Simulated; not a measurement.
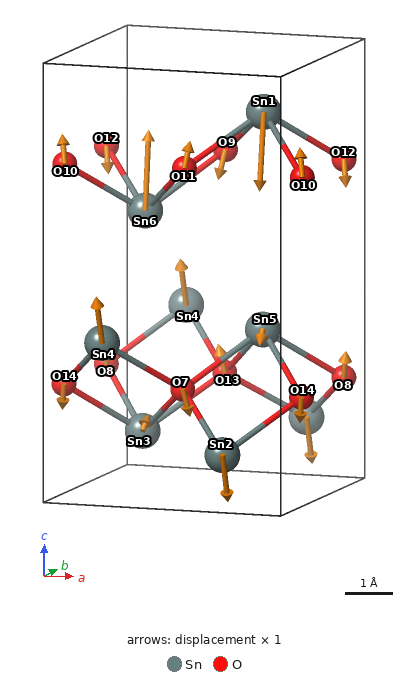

This is a relaxation of a crystal of Sn$_{3}$O$_{4}$ (a generated structure, set up in P1) (coarse preliminary run). The starting structure is drawn; orange arrows show the displacements (the part carried along by the change of the cell is left out), at their true length.

Style: ball-and-stick. Shown: the cell of the calculation, slightly off an axis.

Case: 2 of 8 Sn atoms taken out at random.

Level of theory: DFT PBEsol, scalar-relativistic, plane waves, PAW. Settings: plane-wave cutoff 420 eV; k-point mesh 3 × 3 × 2; occupations gaussian; smearing width 0.1 eV; mesh shifted by (0, 0, 0.5); no spin polarisation; cell and atoms relaxed; force threshold 0.04 eV/Å; at most 50 steps.

> Atoms of which element are displaced furthest, and by how much?

Tin: up to 1.73 Å, against 0.68 Å for oxygen.

> What happened in the run?

The energy falls by 7.271 eV per cell of the calculation in 26 accepted moves (31 points after the start). The largest force component goes from 3.1 to 0.0081 eV/Å. The pressure goes from −5.56 to −0.05 GPa. The line search rejected the trial steps at points 12, 23, 27 of the run, counted from 0. At 2 points the geometry stayed and the basis and grid were re-selected for the new cell (energy shift of 8.5 meV per cell of the calculation at most each time). Sn6 moves most relative to the cell: 1.73 Å along [0 1 3]. Largest moves by element: Sn 1.73 Å, O 0.68 Å. Cell: a 5.382 → 5.647 Å (+4.9 %), b 5.382 → 5.318 Å (−1.2 %), c 9.505 → 8.339 Å (−12.3 %), γ 90.0° → 90.1°. Volume −9.0 %. Some distances before and after: Sn3–Sn6 4.737 → 2.767 Å, Sn1–Sn5 4.713 → 2.767 Å, Sn2–O10 4.092 → 2.236 Å, Sn4–O9 4.082 → 2.237 Å. New bonds form, among them: Sn2–O10 (4.09 → 2.24 Å), Sn2–O11 (4.05 → 2.24 Å), Sn4–O12 (4.03 → 2.24 Å), Sn4–O9 (4.08 → 2.24 Å). Bonds break, among them: Sn2–O13 (2.23 → 3.65 Å), Sn2–O8 (2.22 → 3.65 Å), Sn4–O14 (2.28 → 3.65 Å), Sn4–O7 (2.23 → 3.65 Å). Among the angles between lasting bonds that change: O13–Sn5–O14 115.1° → 137.3°, Sn4–O13–Sn5 115.3° → 136.4°, O7–Sn3–O8 116.3° → 137.3°. Within 0.06 Å the space group is P1 at the start and Pmmn at the end; at a tighter tolerance small leftover displacements or strains of the cell lower it. The run took 110 s on 4 threads of Intel(R) Xeon(R) 6975P-C (Granite Rapids) (shared host), peak memory 0.83 GiB.

Limits of the set-up: layers or molecules are held without a dispersion correction, so any spacing between them is unreliable.
